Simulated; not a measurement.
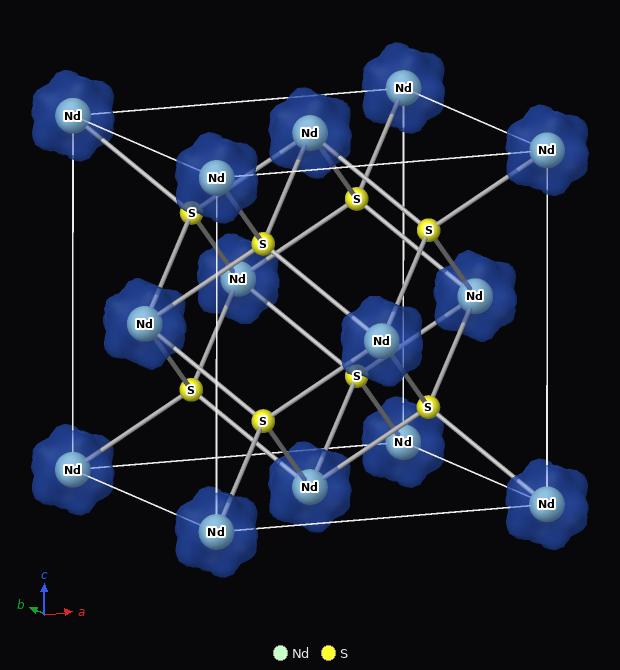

The picture shows: NdS2. Isosurface of the magnetisation density (up minus down) at +0.3 e/Å³ (blue), seen slightly off an axis. Sticks mark near contacts.

Space group R-3m; started from the CdCl2 prototype, which need not be the ambient phase; the SCF solution may not be the lowest one; Hubbard U of 6 eV on Nd f only; spin-polarised.

These are results of DFT PBE+U, scalar-relativistic, plane waves, PAW, not measurements.

```
Nd S
1.0
     4.76375    2.75035   -3.88103
     0.00000    5.50071    3.88103
     4.76375   -2.75035    3.88103
Nd S
4 8
Cartesian
  0.0000 0.0000 0.0000
  4.7638 0.0000 0.0000
  2.3819 4.1255 0.0000
  2.3819 1.3752 3.8810
  4.7638 2.7504 -0.9678
  4.7638 0.0000 2.9132
  2.3819 4.1255 2.9132
  7.1456 4.1255 2.9132
  2.3819 1.3752 0.9678
  7.1456 1.3752 0.9678
  4.7638 5.5007 0.9678
  4.7638 2.7504 4.8488
```

Q: Where is the spin, and how is it ordered?

A: The largest spin moments sit on Nd: +3.0 μB (×4) in one cell of 12 atoms: parallel main moments, as the calculation's own cell holds one site of this kind. The cell of the calculation (3 atoms) carries 3.0 μB of net spin moment.

Run time: the run behind this (3 atoms in its input, 2 SCF iterations) took 46 s on 2 threads of Arm Neoverse V2, with a peak memory of 1.1 GiB. Launch command: `dft run input.yaml --threads 2 --pin off --max-ram 2662MiB --backend cpu --events-out ev --progress --plain --runs-dir out`. The host was shared, so the time is rough. The program was a development build.
